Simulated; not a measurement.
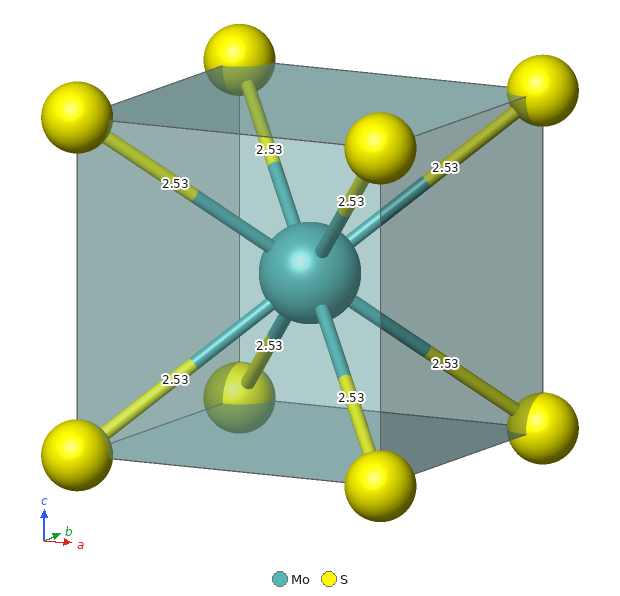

The MoS8 unit about Mo in MoS2. Source: the end point of a relaxation with the program, DFT, r2SCAN+rVV10, plane waves, PAW.

MoS2, space group Fm-3m (No. 225), a = 5.849 Å, b = 5.849 Å, c = 5.849 Å, α = 90.00°, β = 90.00°, γ = 90.00°

```tsv
site	Wyckoff	x	y	z
Mo	4a	0.0000	0.0000	0.0000
S	8c	0.2500	0.2500	0.7500
```

**Compute the usual distortion measures of this polyhedron.**

It is closest to the cube.

```json
{"measure": "mean bond length", "value": "2.533 Å"}
{"measure": "bond-length distortion index (Baur)", "value": "0.000"}
{"measure": "effective coordination number (Hoppe)", "value": "8.00"}
{"measure": "shape measure against the cube", "value": "0.00"}
{"measure": "shape measure against the hexagonal bipyramid", "value": "8.39"}
{"measure": "centre off the ligands' centroid by", "value": "0.00 Å"}
{"measure": "polyhedral volume", "value": "25.01 Å³"}
```

Cost: the r2SCAN+rVV10 relaxation behind this (3 atoms in its input) took 11 s of wall time on 2 threads of AMD EPYC 7R13 (Zen 3), with a peak memory of 0.71 GiB. The host was shared, and the program was a development build.
